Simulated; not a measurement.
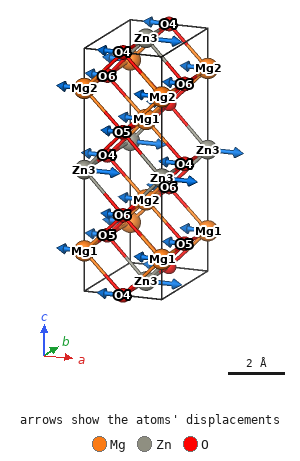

The lowest optical mode of crystalline Mg$_{2}$ZnO$_{3}$ (a generated structure), space group Immm (No. 71), at the zone centre. The blue arrows are the displacements of the atoms (eigenvector over the root of the mass), of arbitrary overall length and sign. The picture is a ball-and-stick view of the conventional cell (2 times the calculation's cell), seen slightly off an axis. Lengths and directions refer to the drawn axes.

All numbers below come from DFT PBE, scalar-relativistic, plane waves, PAW. Settings: plane-wave cutoff 420 eV; k-point mesh 10 × 10 × 10; occupations fixed; no spin polarisation.

Frequencies are those without the non-analytic (LO–TO) term.

Is the structure stable against all modes at this point?

Answer. Yes: this softest mode has a real frequency, and so have all others here. That speaks for this wave vector alone: the rest of the zone isn't judged here. This is the B₃u mode at 146 cm⁻¹, the lowest optical level, infrared-active by symmetry. The Zn sublattice moves against the O (2b) and Mg and O (4j) sublattices, along a; the kinetic energy is shared as Zn 60 %, Mg 22 %, O 18 %. Its infrared intensity is 2.7 (D/Å)²/amu.

The PBE phonon run behind this needed 33 min of wall time on one thread of Intel Xeon 6975P-C (Granite Rapids), with a peak memory of 2.3 GiB. Launch command: `dft run input.yaml --threads 1 --pin off --max-ram 2560MiB --backend cpu --events-out ev --progress --plain --runs-dir out`. The host was shared, and the program was a development build.
